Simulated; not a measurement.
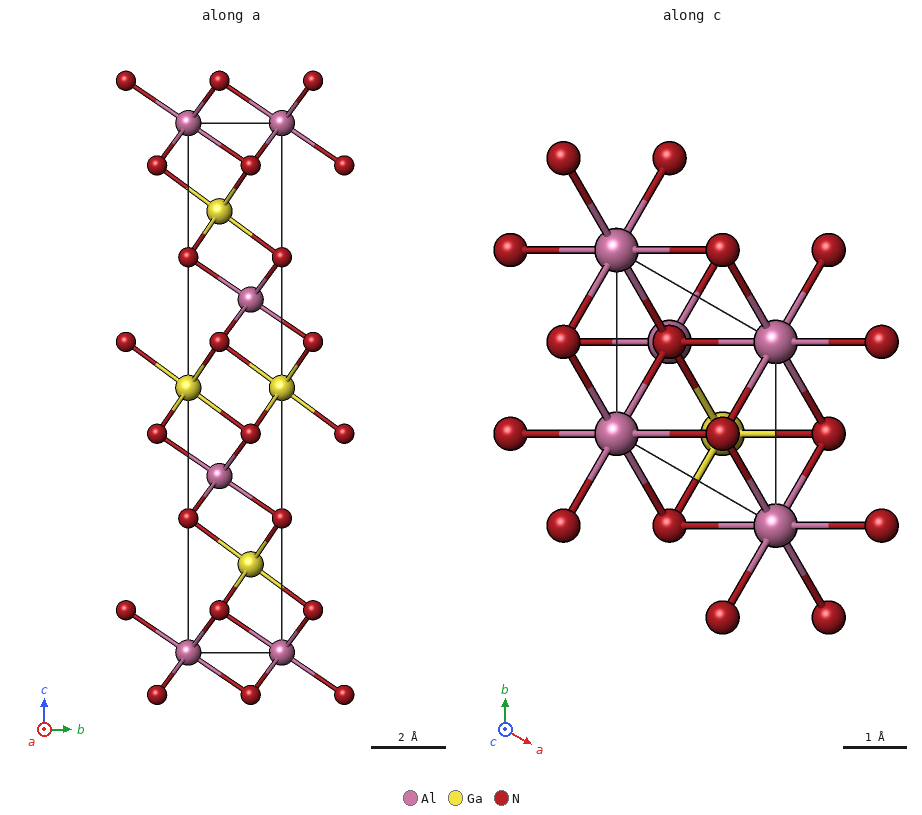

Shown here is a ball-and-stick view of the crystal, taken along the a axis and along the c axis. Lines trace the edges of the conventional unit cell. Some neighbours outside the box are added.

AlGaN$_{2}$, space group R-3m (No. 166), a = 2.92 Å, b = 2.92 Å, c = 14.31 Å, α = 90.00°, β = 90.00°, γ = 120.00°.

Method used: unnamed code, G0W0 on PBE, plane waves, PAW. It ran with 420 eV cutoff, k-points about 0.42 Å⁻¹ apart, no spin polarisation.

**What is the electronic character?**

A semiconductor with a GW gap of 3.65 eV on the k-mesh; by the Kohn–Sham levels that the GW step starts from, with a gap of 2.45 eV, indirect; the smallest direct gap is 2.91 eV.

The cell started as a structure type filled with these elements by a generator (whether the compound takes this form wasn't checked). Earlier steps of the study may have refined or changed the cell and positions. It was the input of a calculation with the program.

Run time: the run behind this (4 atoms in its input) took 55 s of wall time on 2 threads of AMD EPYC 9R45 (Zen 5), with a peak memory of 0.51 GiB. The host was shared with other jobs. The program was a development build.
